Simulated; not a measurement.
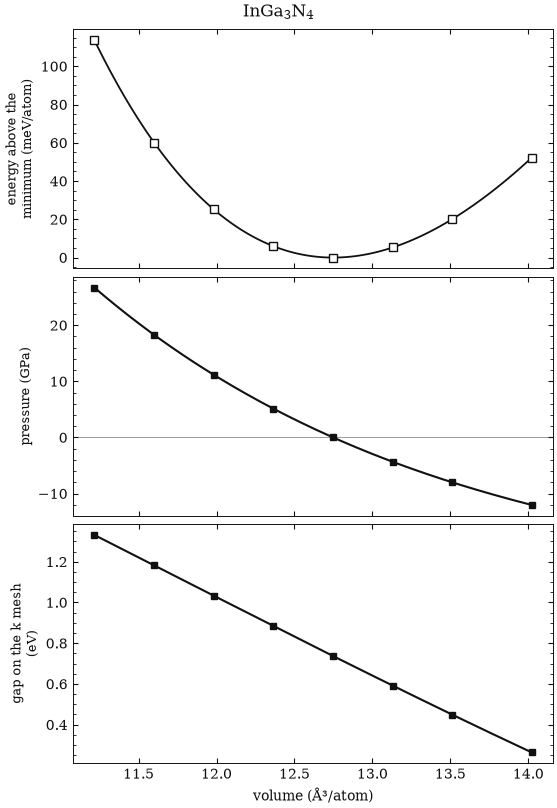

The plot gives the computed energy above the minimum, pressure and gap on the k mesh against volume for InGa₃N₄, space group P-4m2 (No. 115) (cell built by us, not taken from a database).

Cell as given: a = 3.294 Å, b = 3.294 Å, c = 9.398 Å, α = 90.00°, β = 90.00°, γ = 90.00°; 8 atoms.

Method: third-order Birch-Murnaghan fit to density functional energies at scaled volumes of the given relaxed cell, shape and atoms relaxed at each volume; energies count from the fitted minimum; plane waves with PAW datasets, Γ-centred k mesh. Level: PBE, no spin polarisation.

| setting | value |
| --- | --- |
| wave cutoff | 420 eV |
| k mesh | 8×8×4 |
| occupations | Gaussian |
| smearing width | 0.02 eV |

Q: What equilibrium volume and bulk modulus follow from the curve?

A: A third-order Birch–Murnaghan fit gives V0 = 12.75 Å³/atom, B0 = 157 GPa and B′ = 4.5.

Q: What does the pressure do across the range?

A: It falls from 26.70 GPa at volume 11.217 Å³/atom to −12.03 GPa at 14.021 Å³/atom, and changes sign near 12.75 Å³/atom.

Limits of the calculation: a crossing between the sampled k points may be missed.

The computed values:

| volume (Å³/atom) | energy above the minimum (meV/atom) | pressure (GPa) | gap on the k mesh (eV) |
| --- | --- | --- | --- |
| 11.217 | 113.6 | 26.70 | 1.331 |
| 11.599 | 60.1 | 18.30 | 1.182 |
| 11.982 | 25.2 | 11.17 | 1.033 |
| 12.364 | 6.0 | 5.14 | 0.885 |
| 12.747 | 0.0 | 0.01 | 0.737 |
| 13.129 | 5.3 | −4.33 | 0.592 |
| 13.512 | 20.1 | −8.00 | 0.449 |
| 14.021 | 52.2 | −12.03 | 0.264 |

Wall time of the runs with 8 atoms in the input, where recorded: PBE cell relaxation, 6 s; PBE fixed-volume relaxation (7 runs), 8.4 to 11 s each. They ran on 4 threads of Intel Xeon 6975P-C (Granite Rapids). Launch command: `dft run input.yaml --threads 4 --pin off --max-ram 8192MiB --backend cpu --events-out ev --progress --plain --runs-dir out`. Each time covers all that its run computed. The hosts were shared, so the times are rough. The program was a development build.
